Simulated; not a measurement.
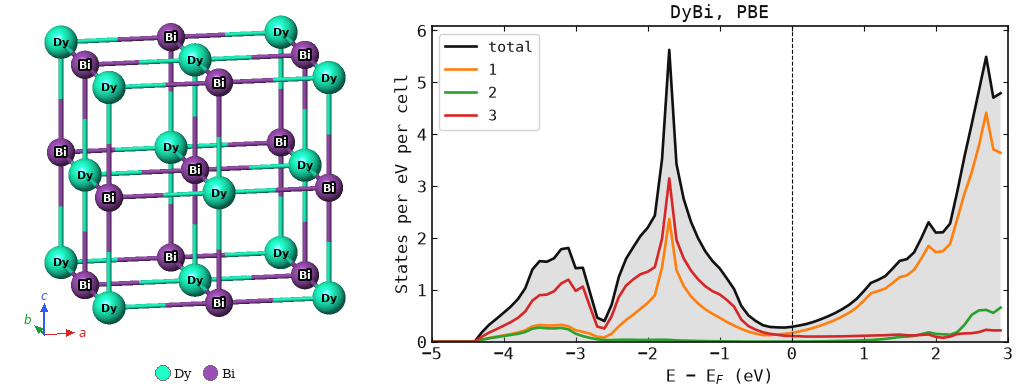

Density of states, beside the structure. Energies are counted from the Fermi level. The partial curves are projected on Löwdin-orthogonalised atomic shells.

The material is DyBi, space group Fm-3m, 2 atoms in the cell; a = 4.47 Å, b = 4.47 Å, c = 4.47 Å, α = 60.00°, β = 60.00°, γ = 60.00°.

DFT PBE, scalar-relativistic, plane waves, PAW; 4f electrons in the core of a trivalent norm-conserving potential, no spin polarisation, 16×16×16 k mesh, Gaussian smearing of 0.1 eV.

The numbered curves are projections. Which is which? The candidates: Bi 6p, Dy 5d, Dy 6s.

Answer. 1 is Dy 5d; 2 is Dy 6s; 3 is Bi 6p.

Metal or insulator, and how many states lie at the Fermi level?

Answer. It is a metal. The density of states at the Fermi level is about 0.3 per eV and cell (mean within 0.25 eV), or 0.15 per atom.

The open f shell carries no moment in this run, so this isn't likely the ground state. The structure is an invented one, so it need not be a known or stable phase. Spin-orbit coupling is left out, which matters for Bi and Dy.

The PBE single point behind this (2 atoms in its input) took 34 s on one thread of Intel Xeon at 2.7 GHz, with a peak memory of 0.64 GiB. Command: `dft run input.yaml --threads 1 --pin off --max-ram 2560MiB --backend cpu --events-out ev --progress --plain --runs-dir out`. The host was shared, so the time is rough. The program was a development build.
